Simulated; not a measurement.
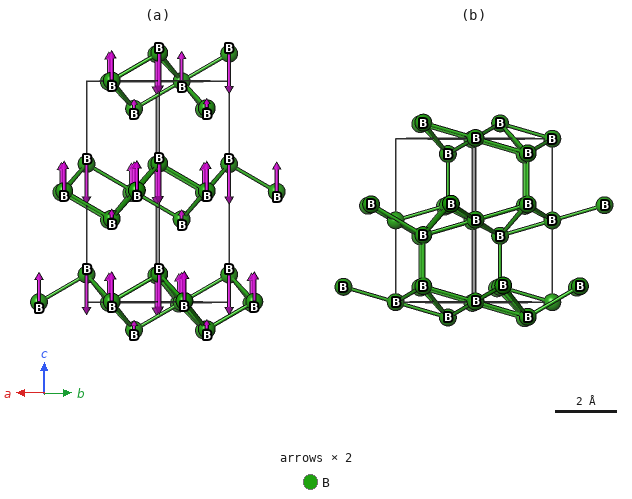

The structure of crystalline B (a generated structure, set up in P6_3mc) (coarse preliminary run) before (left) and after (right) a relaxation, at one scale. The purple arrows give the displacements (the part carried along by the change of the cell is left out), magnified 2 times.

Style: ball-and-stick. Shown: the cell of the calculation, from a free direction.

Computed with DFT PBE, scalar-relativistic, plane waves, PAW. Set-up: plane-wave cutoff 420 eV; k-point mesh 6 × 6 × 4; occupations gaussian; smearing width 0.1 eV; no spin polarisation; cell and atoms relaxed; force threshold 0.04 eV/Å; at most 70 steps.

**Summarise the run.**

The largest moves relative to the cell, 0.67 Å, are those of B atoms. The volume changes by −10.8 %, with a = b 2.709 → 2.975 Å (+9.8 %), c 7.270 → 5.378 Å (−26.0 %). Near-neighbour distances that change, for instance: B–B 2.726 → 1.682 Å, B–B 2.398 → 1.790 Å, B–B 1.809 → 1.991 Å, B–B 1.809 → 1.790 Å. New near contacts form: B–B (2.73 → 1.68 Å). Bond angles that change, for instance: B–B–B 180.0° → 133.3°, B–B–B 83.0° → 56.2°, B–B–B 97.0° → 112.4°. The space group (tolerance 0.01 Å) goes from P6_3mc (No. 186) to P6_3/mmc (No. 194). After 13 accepted moves (15 points after the start) the energy has fallen by 858 meV per atom. Largest force component: 0.77 eV/Å at the start, 0.0031 eV/Å at the end. Pressure: −9.91 GPa at the start and 0.01 GPa at the end. The SCF was repeated twice at an unchanged geometry on a basis and grid sized afresh for the cell, which shifted the energy by 4.0 meV per atom at most. Cost: 25 s on 1 thread of Arm Neoverse V2, with other jobs on the host, peak memory 0.29 GiB.

Limits of the set-up: the k-point mesh may be coarse for a cell with partly filled bands.
